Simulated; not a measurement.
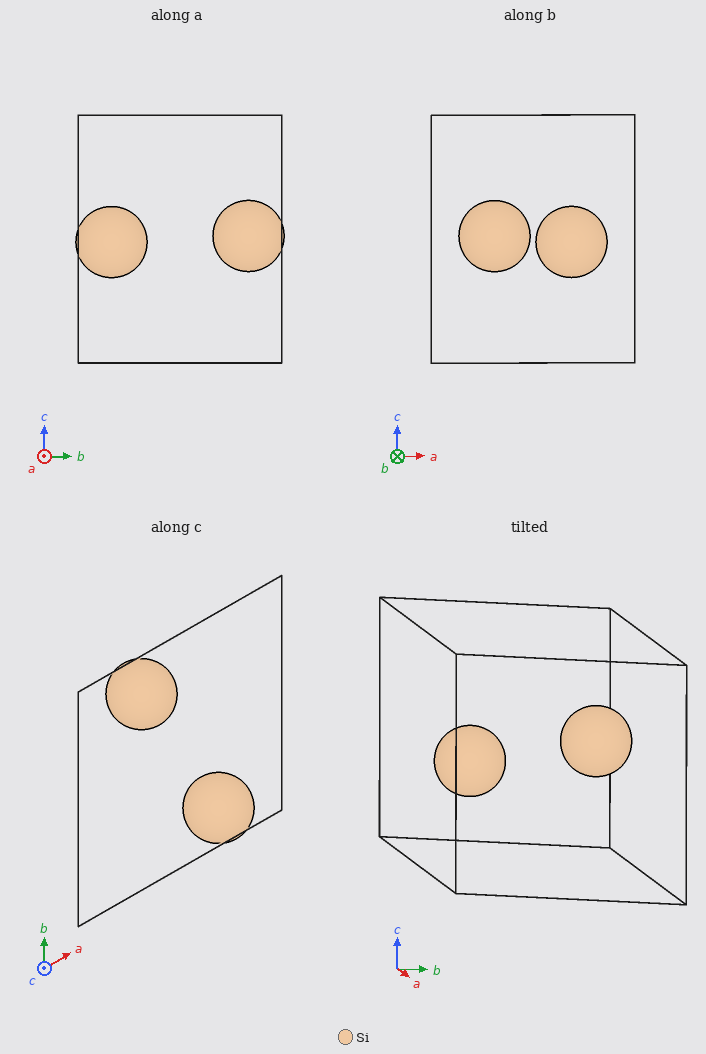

We look at a spheres-only model of the crystal along the a axis, along the b axis, along the c axis and slightly off an axis. The parallelepiped is the conventional unit cell.

Lattice parameters: a = 3.7509 Å, b = 3.7524 Å, c = 3.9660 Å, α = 89.894°, β = 89.776°, γ = 60.192°.

> Convert the drawing into a CIF in P1 with every atom of the cell, with free fractional coordinates to two decimals.

```cif
data_structure
_symmetry_space_group_name_H-M 'P 1'
_symmetry_Int_Tables_number 1
_cell_length_a 3.7509
_cell_length_b 3.7524
_cell_length_c 3.9660
_cell_angle_alpha 89.894
_cell_angle_beta 89.776
_cell_angle_gamma 60.192
_cell_volume 48.43
loop_
_atom_site_label
_atom_site_type_symbol
_atom_site_fract_x
_atom_site_fract_y
_atom_site_fract_z
_atom_site_occupancy
Si1 Si 0.69 0.16 0.49 1
Si2 Si 0.31 0.84 0.51 1
```

The geometry is that of a known structure type with an atom taken out, added or moved, without relaxation. The program was used for an electronic-structure calculation on it.

At this level of theory the cell isn't at rest (compressed, at 11 GPa and force components up to 3.8 eV/Å), so its distances can differ from those at equilibrium, the more so the softer the solid.

Cost: the run behind this (2 atoms in its input, 3 SCF iterations) took 68 s of wall time on 2 threads (processor not recorded). The program was a development build.
